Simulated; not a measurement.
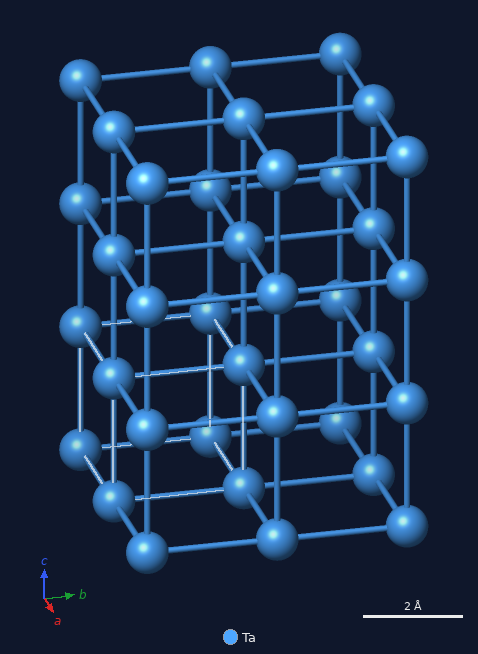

Ball-and-stick drawing of the structure, looking from a general direction. The solid box is one conventional unit cell, and 2×2×3 cells are shown. Cell: a = 2.711 Å, b = 2.711 Å, c = 2.711 Å, α = 90.00°, β = 90.00°, γ = 90.00°.

What can be read from this drawing?

- The element is tantalum.
- The structure has Pm-3m (No. 221) symmetry and a primitive cubic lattice.
- The arrangement is known as simple cubic (α-Po type).
- The cell holds one atom.
- The coordination shell of Ta holds six Ta in an octahedral arrangement at about 2.7 Å.
- The bonds build a three-dimensional framework.

Provenance: a textbook structure type filled with this element (whether it is the usual form wasn't checked). The geometry was optimised with DFT PBEsol, scalar-relativistic, plane waves, PAW.

Cost: the PBEsol cell relaxation behind this took 8.8 s on one thread (processor not recorded). The program was a development build.
